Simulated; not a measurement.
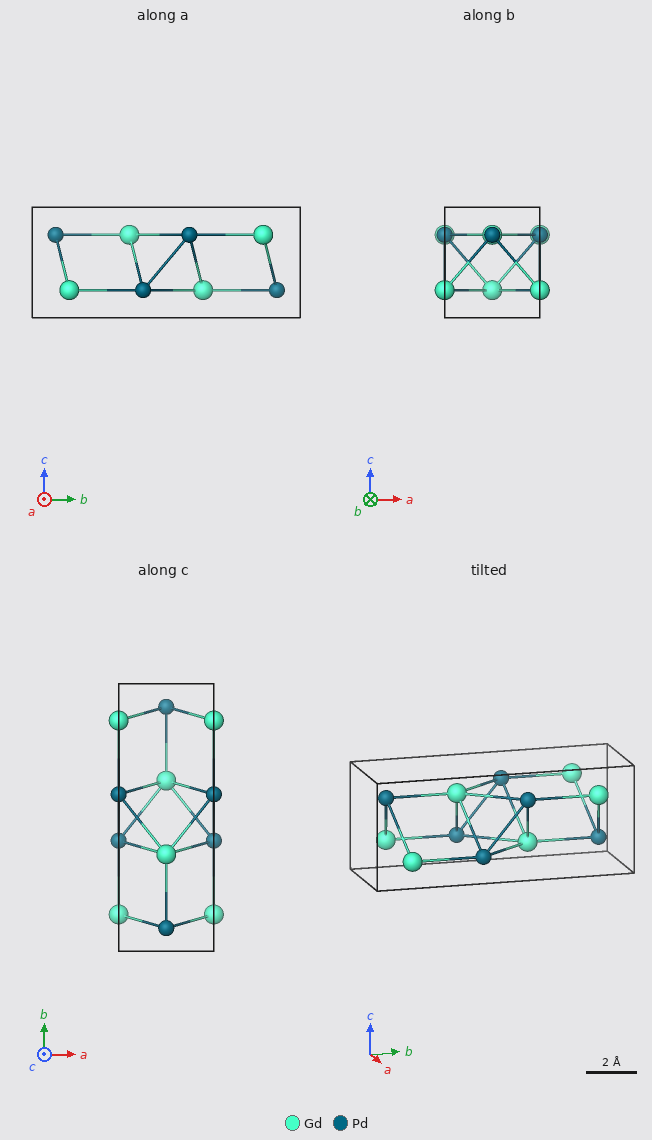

A ball-and-stick rendering, viewed along the a axis, along the b axis, along the c axis and slightly off an axis. Thin lines show the conventional unit cell, with boundary atoms drawn in all their periodic places.

Lattice parameters: a = 3.850 Å, b = 10.820 Å, c = 4.474 Å, α = 90.00°, β = 90.00°, γ = 90.00°. Put a along x and b in the xy plane.

Put the structure into a POSCAR file, with free fractional coordinates to two decimals.

```
Gd Pd
1.0
     3.850    0.000    0.000
     0.000   10.820    0.000
     0.000    0.000    4.474
Gd Pd
4 4
Direct
  0.50 0.64 0.25
  0.00 0.86 0.75
  0.00 0.14 0.25
  0.50 0.36 0.75
  0.50 0.91 0.25
  0.00 0.59 0.75
  0.00 0.41 0.25
  0.50 0.09 0.75
```

The structure comes from a structure type filled with these elements by a generator (whether the compound takes this form wasn't checked). The geometry comes from a coarse first relaxation with DFT PBE, scalar-relativistic, plane waves, PAW.

Time and hardware: the PBE cell relaxation behind this (4 atoms in its input) took 19 s (wall time) on 8 threads of Intel Xeon 6975P-C (Granite Rapids), with a peak memory of 0.88 GiB. The host was shared with other jobs. The program was a development build.
